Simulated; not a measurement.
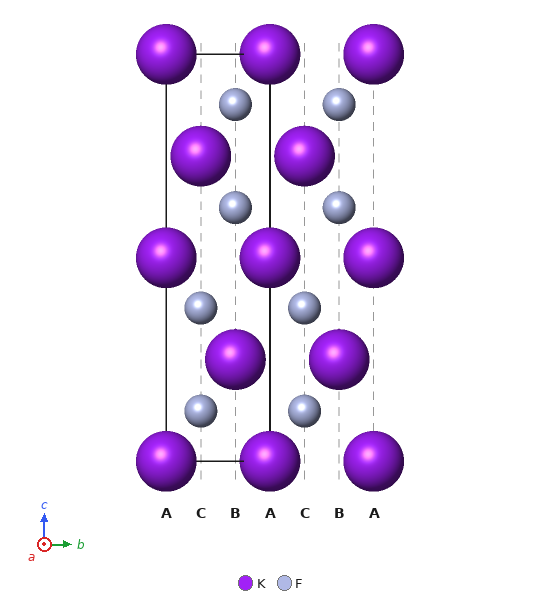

The picture looks along a close-packed row of the hexagonal mesh; c points upwards. The dashed lines mark the three columns A (0, 0), B (1/3, 2/3) and C (2/3, 1/3). The sequence starts with the first layer at or above the cell's origin.

KF: the geometry relaxed with DFT PBE, scalar-relativistic, plane waves, PAW; the starting structure was generated, so it need not be a known form of this composition.

Q: Read off the stacking sequence over one period.

A: K(A) – F(C) – K(B) – F(C) – K(A) – F(B) – K(C) – F(B) (eight layers in 12.85 Å).

Q: How are the F layers alone stacked?

A: F layers alone: CCBB, a sequence in which some neighbouring layers lie directly above each other.

Q: Which positions between or in the F layers do the other atoms fill?

A: K: two trigonal-prismatic sites and two octahedral sites, counted in one hexagonal cell.

Time and hardware: the PBE cell relaxation behind this (8 atoms in its input) needed 64 s on one thread of Arm Neoverse V1, with a peak memory of 0.44 GiB. The host was shared, so the time is rough. The program was a development build.
